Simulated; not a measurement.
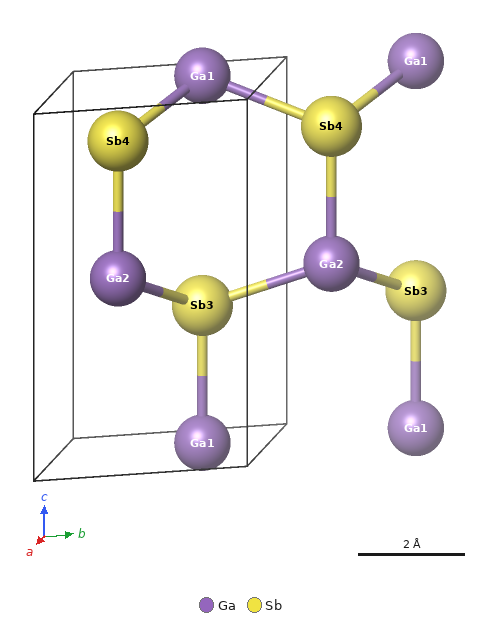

The structure as given in the input (ball-and-stick view of the cell of the calculation, repeated 1 × 2 × 1, seen slightly off an axis; atoms are numbered from 1 in the order of the input).

**What a change does: band-structure calculation on GaSb**

System: GaSb (P6₃mc, 4 atoms in the cell).
Method of run A: DFT, PBE, plane waves, PAW, no spin polarisation.

The structure was built on a prototype by a generator. The geometry comes from this level: r2SCAN. Text and figures count atoms from 1; the logs count them from 0 in places.

## Input, run A
```yaml
crystal:
  lattice:
    - [4.3236388073, 0.0, 0.0]
    - [-2.1618194036, 3.7443810439, 0.0]
    - [0.0, 0.0, 7.1199593214]
  atoms:
    - { symbol: Ga, position: [0.3333333333, 0.6666666667, 0.000450139] }
    - { symbol: Ga, position: [0.6666666667, 0.3333333333, 0.500450139] }
    - { symbol: Sb, position: [0.3333333333, 0.6666666667, 0.374549861] }
    - { symbol: Sb, position: [0.6666666667, 0.3333333333, 0.874549861] }
kpoints:
  mp_grid: { grid: [12, 12, 4] }
  band_path:
    path:
      - [0.0, 0.0, 0.0]
      - [0.5, 0.0, 0.0]
      - [0.3333333333, 0.3333333333, 0.0]
      - [0.0, 0.0, 0.5]
      - [0.5, 0.0, 0.5]
      - [0.3333333333, 0.3333333333, 0.5]
    npoints: 1
hamiltonian:
  xc: pbe
scf:
  occupations: { method: fermi_dirac, width: 0.02 }
  n_extra_bands: 5
output:
  forces: true
  stress: true
  eigenvalues: true
```

Command:
```bash
dft run input.yaml --threads 2 --pin off --max-ram 2764MiB --backend cpu --events-out ev --progress --plain --runs-dir out
```

Hardware: 2 threads of Arm Neoverse N1, 16 GiB of memory available, shared host.

## Output, shortened to warnings, some set-up lines, iterations and results (run A)
```
Basis set: ecut = 420 eV, 2249 PW (Γ), exchange–correlation on 60×60×96 points (8 copies of the dense FFT grid, shifted against one another)
Symmetry: 12 space group operations
k-points: 57 of 576 (time reversal used)
Initial density: superposition of atomic densities (neutral atoms: chi_scale 0, normalization atom), corrected by the library's trained network
[...]
SCF iter   1: F=—  HF=-20535.604990 eV  |F-HF|=—  |Δ(HF+E_count)|=         —  Δρ=1.18e-3  dr2=2.16e-3  ethr=1.77e-3  ⟨swp⟩=7.0  Hψ=7930  notcnv=0
SCF iter   2: F=—  HF=-20535.601964 eV  |F-HF|=—  |Δ(HF+E_count)|=   3.03e-3  Δρ=7.19e-4  dr2=9.01e-4  ethr=3.86e-6  ⟨swp⟩=2.5  Hψ=4212  notcnv=0  defer=16
SCF iter   3: F=—  HF=-20535.602012 eV  |F-HF|=—  |Δ(HF+E_count)|=   4.78e-5  Δρ=3.43e-4  dr2=2.09e-4  ethr=1.61e-6  ⟨swp⟩=2.0  Hψ=2846  notcnv=0  defer=17
SCF iter   4: F=—  HF=-20535.602133 eV  |F-HF|=—  |Δ(HF+E_count)|=   1.21e-4  Δρ=1.71e-4  dr2=2.93e-5  ethr=3.73e-7  ⟨swp⟩=3.0  Hψ=3503  notcnv=0  defer=17
SCF iter   5: F=—  HF=-20535.602114 eV  |F-HF|=—  |Δ(HF+E_count)|=   1.88e-5  Δρ=5.29e-5  dr2=3.80e-6  ethr=5.24e-8  ⟨swp⟩=2.0  Hψ=3423  notcnv=0  defer=17
SCF iter   6: F=—  HF=-20535.602118 eV  |F-HF|=—  |Δ(HF+E_count)|=   4.28e-6  Δρ=1.15e-5  dr2=1.81e-7  ethr=6.79e-9  ⟨swp⟩=2.0  Hψ=2854  notcnv=0  defer=17
SCF iter   7: F=-20535.602119 eV  HF=-20535.602119 eV  |F-HF|=8.44e-10  |Δ(HF+E_count)|=   3.39e-7  Δρ=3.21e-6  dr2=1.23e-8  ethr=1.79e-10  ⟨swp⟩=8.9  Hψ=8038  notcnv=0
SCF 1 converged in 7 iterations: F = -20535.602119 eV  dr2 = 1.23e-8
NSCF: frozen V_eff on 6 k-points
SCF converged after 7 iterations
Free energy (F): -20535.602119 eV
Harris-Foulkes:  -20535.602119 eV  (|F-HF|=8.44e-10)
Internal energy: -20535.601978 eV  (E = F + TS)
E sigma→0 (E₀):  -20535.602048 eV
Entropy (-TS):   -0.000140 eV (-0.035 meV/atom)
Fermi energy:    7.734905 eV
--- Per-component energies (eV) ---
  E_band       = -526.065543
  E_kinetic    = 645.971472
  E_local      = -7858.812269  (includes V_loc(G=0)·N_el)
  E_nonlocal   = 1574.409103
  E_hartree    = 3617.108648
  E_xc         = -414.638097
  E_vxc        = -307.932539  (∫ρ·V_xc dr)
  E_paw        = -13129.675244  (= ΣΔE_a)
  E_vpaw       = -1813.909309  (= ΣTr[D̂ρ^β])
  E_aug_tail   = -0.000222  (compensation charges beyond the density's cutoff)
  E_ewald      = -4969.965370
  E_smearing   = -0.000140  (= −TS)
  E_closure    = -0.000000  (closes the sum)
  Σ components = -20535.602119   (vs F -20535.602119, Δ=0.00e0)
--- Forces (eV/Å), atoms counted from 1 ---
  atom   1  Ga    -0.00000000    -0.00000000     0.00490259
  atom   2  Ga     0.00000000     0.00000000     0.00490259
  atom   3  Sb    -0.00000000    -0.00000000    -0.00490368
  atom   4  Sb     0.00000000     0.00000000    -0.00490368
  max |Σ_I F_I| component: 2.19e-6 eV/Å
--- Stress (GPa, compression-positive) ---
        1.876927      -0.000000       0.000000
       -0.000000       1.876927       0.000000
       -0.000000       0.000000       2.000910
  P = ⅓ Tr σ = 1.9183 GPa (19.183 kbar)
```

Run B used a changed input.

## The two runs side by side

| quantity | run A | run B |
| --- | --- | --- |
| outcome | converged | converged |
| free energy per atom (eV) | −5133.9005 | −5144.9204 |
| gap on the mesh (eV) | 0.00 | 0.41 |
| pressure (GPa) | 1.92 | 0.00 |
| largest force (eV/Å) | 0.005 | 0.002 |
| SCF iterations | 7 | 7 |
| irreducible k-points | 57 | 57 |
| plane waves at Γ | 2249 | 2899 |
| wall time (shared host) | 21 s | 48 s |

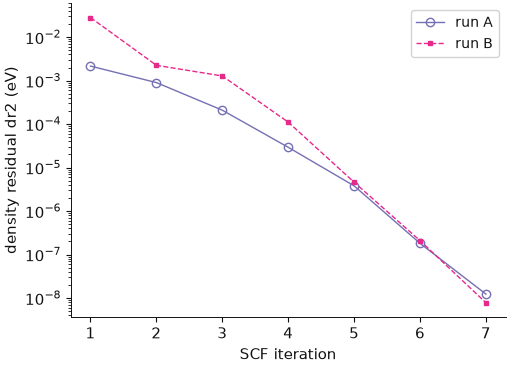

Convergence of the two runs: density residual dr2 against the SCF iteration. Run A takes 7 iterations in all, and run B takes 7.

What was changed in the input?

The change (lines with − go, lines with + come):
```diff
-  xc: pbe
+  xc: r2scan
```

The total energies belong to different methods, so their difference says nothing on which is more stable or more accurate. A gap of 0.41 eV opens on the mesh, where run A has none. The pressure goes from 1.92 to 0.00 GPa. The functional changes from PBE to r2SCAN. The number of SCF iterations is the same. The default cutoff goes from 420 to 500 eV with the change. The plane waves at Γ go from 2249 to 2899. On the same kind of shared host run B took about 2.2 times as long.

## Output, shortened to warnings, some set-up lines, iterations and results (run B)
```
Basis set: ecut = 500 eV, 2899 PW (Γ), exchange–correlation on 128×128×216 points (64 copies of the dense FFT grid, shifted against one another)
Symmetry: 12 space group operations
k-points: 57 of 576 (time reversal used)
Initial density: superposition of atomic densities (neutral atoms: chi_scale 0, normalization atom), corrected by the library's trained network
[...]
SCF iter   1: F=—  HF=-20579.666897 eV  |F-HF|=—  |Δ(HF+E_count)|=         —  Δρ=7.73e-3  dr2=2.82e-2  dr2_τ=6.35e-3  ethr=1.77e-3  ⟨swp⟩=7.5  Hψ=8147  notcnv=0
SCF iter   2: F=—  HF=-20579.681806 eV  |F-HF|=—  |Δ(HF+E_count)|=   1.49e-2  Δρ=2.20e-3  dr2=2.25e-3  dr2_τ=8.00e-5  ethr=5.03e-5  ⟨swp⟩=3.0  Hψ=3742  notcnv=0  defer=55
SCF iter   3: F=—  HF=-20579.681400 eV  |F-HF|=—  |Δ(HF+E_count)|=   4.06e-4  Δρ=1.76e-3  dr2=1.28e-3  dr2_τ=1.67e-5  ethr=4.02e-6  ⟨swp⟩=2.0  Hψ=2933  notcnv=0  defer=55
SCF iter   4: F=—  HF=-20579.681569 eV  |F-HF|=—  |Δ(HF+E_count)|=   1.69e-4  Δρ=4.97e-4  dr2=1.11e-4  dr2_τ=2.37e-6  ethr=2.29e-6  ⟨swp⟩=1.5  Hψ=1859  notcnv=0  defer=55
SCF iter   5: F=—  HF=-20579.681596 eV  |F-HF|=—  |Δ(HF+E_count)|=   2.73e-5  Δρ=7.77e-5  dr2=4.61e-6  dr2_τ=3.91e-8  ethr=1.99e-7  ⟨swp⟩=2.0  Hψ=2255  notcnv=0  defer=55
SCF iter   6: F=—  HF=-20579.681598 eV  |F-HF|=—  |Δ(HF+E_count)|=   1.63e-6  Δρ=1.19e-5  dr2=2.09e-7  dr2_τ=1.50e-9  ethr=8.23e-9  ⟨swp⟩=2.5  Hψ=2542  notcnv=0  defer=55
SCF iter   7: F=-20579.681598 eV  HF=-20579.681598 eV  |F-HF|=1.38e-9  |Δ(HF+E_count)|=   1.72e-7  Δρ=2.71e-6  dr2=7.79e-9  dr2_τ=1.71e-10  ethr=1.79e-10  ⟨swp⟩=9.9  Hψ=8326  …
SCF 1 converged in 7 iterations: F = -20579.681598 eV  dr2 = 7.79e-9
NSCF: frozen V_eff on 6 k-points
SCF converged after 7 iterations
Free energy (F): -20579.681598 eV
Harris-Foulkes:  -20579.681598 eV  (|F-HF|=1.38e-9)
Internal energy: -20579.681598 eV  (E = F + TS)
E sigma→0 (E₀):  -20579.681598 eV
Entropy (-TS):   -0.000000 eV (-0.000 meV/atom)
Fermi energy:    7.742425 eV
--- Per-component energies (eV) ---
  E_band       = -563.380568
  E_kinetic    = 642.792068
  E_local      = -7865.295405  (includes V_loc(G=0)·N_el)
  E_nonlocal   = 1580.581661
  E_hartree    = 3624.121132
  E_xc         = -378.431400
  E_vxc        = -323.204996  (∫ρ·V_xc dr)
  E_paw        = -13213.190134  (= ΣΔE_a)
  E_vpaw       = -1866.613295  (= ΣTr[D̂ρ^β])
  E_aug_tail   = -0.000084  (compensation charges beyond the density's cutoff)
  E_vtau       = 20.112099  (kinetic-family band-sum trace: ∫τ·v_τ [+ j·A + Jᵃ·Aᵃ] dr)
  E_ewald      = -4969.965370
  E_core_change = -0.294066  (= ΣΔE_core)
  E_smearing   = -0.000000  (= −TS)
  E_closure    = 0.000000  (closes the sum)
  Σ components = -20579.681598   (vs F -20579.681598, Δ=0.00e0)
--- Forces (eV/Å), atoms counted from 1 ---
  atom   1  Ga     0.00000000    -0.00000000     0.00198989
  atom   2  Ga    -0.00000000     0.00000000     0.00198989
  atom   3  Sb     0.00000000    -0.00000000    -0.00199657
  atom   4  Sb     0.00000000     0.00000000    -0.00199657
  max |Σ_I F_I| component: 1.34e-5 eV/Å
--- Stress (GPa, compression-positive) ---
       -0.060374      -0.000000       0.000000
       -0.000000      -0.060374       0.000000
        0.000000       0.000000       0.113725
  P = ⅓ Tr σ = -0.0023 GPa (-0.023 kbar)
```
